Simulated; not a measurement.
System: CoN, space group F-43m (No. 216) (cell built by us, not taken from a database).

Structure:
```cif
data_structure
_symmetry_space_group_name_H-M 'P 1'
_symmetry_Int_Tables_number 1
_cell_length_a 2.9679
_cell_length_b 2.9679
_cell_length_c 2.9679
_cell_angle_alpha 60.000
_cell_angle_beta 60.000
_cell_angle_gamma 60.000
_cell_volume 18.49
loop_
_atom_site_label
_atom_site_type_symbol
_atom_site_fract_x
_atom_site_fract_y
_atom_site_fract_z
_atom_site_occupancy
Co1 Co 0.00000 0.00000 0.00000 1
N1 N 0.25000 0.25000 0.25000 1
```

Input of one of the runs behind the figure:
```
crystal:
  lattice:
    - [0.0, 2.0986171354, 2.0986171354]
    - [2.0986171354, 0.0, 2.0986171354]
    - [2.0986171354, 2.0986171354, 0.0]
  atoms:
    - { symbol: Co, position: [0.0, 0.0, 0.0], spin: 0.05 }
    - { symbol: "N", position: [0.25, 0.25, 0.25] }
basis:
  ecutwfc: 420
  ecutrho_ratio: 4
kpoints:
  mp_grid: { grid: [12, 12, 12] }
  band_path:
    path:
      - [[0.0, 0.0, 0.0], [-0.5, -0.5, 0.0], [-0.375, -0.375, 0.25]]
      - [[-0.375, 0.0, 0.375], [0.0, 0.0, 0.0], [0.0, 0.0, 0.5], [-0.5, -0.25, 0.25], [-0.5, -0.5, 0.0]]
    npoints: 14
hamiltonian:
  xc: pbesol
scf:
  occupations: { method: gaussian, width: 0.05 }
  lower_state_search: "off"
  n_extra_bands: 12
output:
  forces: true
  stress: true
  eigenvalues: true
  populations: true
  dos: { projected: true, de: 0.02, nscf_kmesh: { grid: [18, 18, 18] } }
  bader: false
magnetization:
  spin_polarized: true
checkpoint:
  read: start.run
  write: ck
  compress: false
  write_wavefunctions: false
  write_every: 100000
```

Calculation: plane-wave density functional theory, PAW datasets, Gaussian smearing 0.05 eV: equation of state, the given cell scaled in volume with shape and atoms relaxed at each volume (as far as symmetry leaves them free); third-order Birch-Murnaghan fit. Level: PBEsol, collinear spin. The state reached is without moments.

- PAW set: soft_2
- wave cutoff: 420 eV
- k mesh: 12×12×12

V(given) is 9.24 Å³/atom.

Predict the energy above the given cell and pressure against V/V(given). The V/V(given) takes the values 0.96, 0.98, 1.00, 1.02, 1.04.

A third-order Birch–Murnaghan fit gives V0 = 9.25 Å³/atom, B0 = 277 GPa and B′ = 4.6. The energy above the given cell is 14.13 meV/atom at V/V(given) 0.96 and 11.67 meV/atom at 1.04; the lowest computed point is at V/V(given) 1.00 (0.00 meV/atom), and no other minimum shows among the points. The pressure falls from 12.5 GPa at V/V(given) 0.96 to −9.9 GPa at 1.04, and changes sign near 1.00. The solid is metallic at every point.

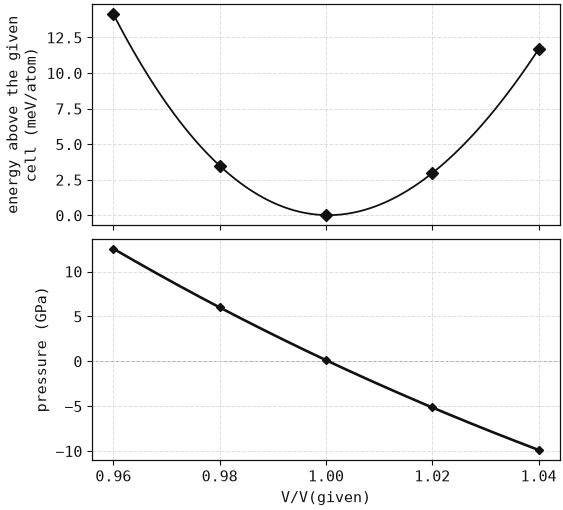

Caveats: in some of the runs the starting moments died away.

Cost: 5 of the runs behind this (inputs of 2 atoms) needed 3.5 to 10 s of wall time each (median 4.1 s), on 4 threads (processor not recorded). The program was a development build.
